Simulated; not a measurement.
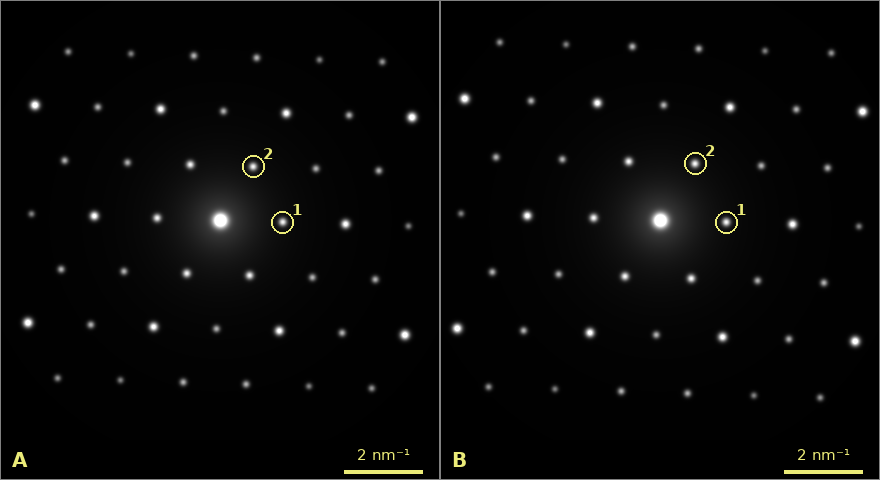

Kinematic electron diffraction patterns (200 kV, B = 0.5 Å², same scale) along [001] of the run's own cell, for the start and the end of one relaxation of Bi3Te2S with DFT PBE, scalar-relativistic, plane waves, PAW. k mesh 6×6×8. The start is a generated model structure, and the relaxation ends in the nearest stationary point of its symmetry, not necessarily the ground state. Spot 1 is -1 0 0 and spot 2 is 0 -1 0 in both.

Start structure:

```yaml
crystal:
  lattice:
    - [6.75027, 0.00000, 0.00000]
    - [-3.37514, 5.84591, 0.00000]
    - [0.00000, 0.00000, 5.17981]
  atoms:
    - { symbol: Bi, position: [0.50000, 0.00000, 0.50000] }
    - { symbol: Bi, position: [0.50000, 0.50000, 0.50000] }
    - { symbol: Bi, position: [0.00000, 0.50000, 0.50000] }
    - { symbol: Te, position: [0.33333, 0.66667, 0.00000] }
    - { symbol: Te, position: [0.66667, 0.33333, 0.00000] }
    - { symbol: S, position: [0.00000, 0.00000, 0.00000] }
```

### Which pattern belongs to the start structure, and which to the relaxed one?

B is the start: its cell gives d(1) = 5.846 Å, d(2) = 5.846 Å and an angle of 60.0°. A is the relaxed structure, with d(1) = 6.171 Å (+5.6 %), d(2) = 6.171 Å (+5.6 %) and 60.0°.

### Summarise the relaxation behind the change.

The volume changed by +3.6 % to 35.28 Å³ an atom; the fractional coordinates hardly changed; the space group stayed P6/mmm (No. 191); the free energy fell by 7.9 meV an atom. Relaxed cell: a = 7.125 Å, b = 7.125 Å, c = 4.815 Å, α = 90.00°, β = 90.00°, γ = 120.00°.

The PBE cell relaxation behind this (6 atoms in its input) took 4.3 min of wall time on one thread of Arm Neoverse V1, with a peak memory of 0.62 GiB. The command was `dft run input.yaml --threads 1 --pin off --max-ram 2560MiB --backend cpu --events-out ev --progress --plain --runs-dir out`. The host was shared with other jobs. The program was a development build.
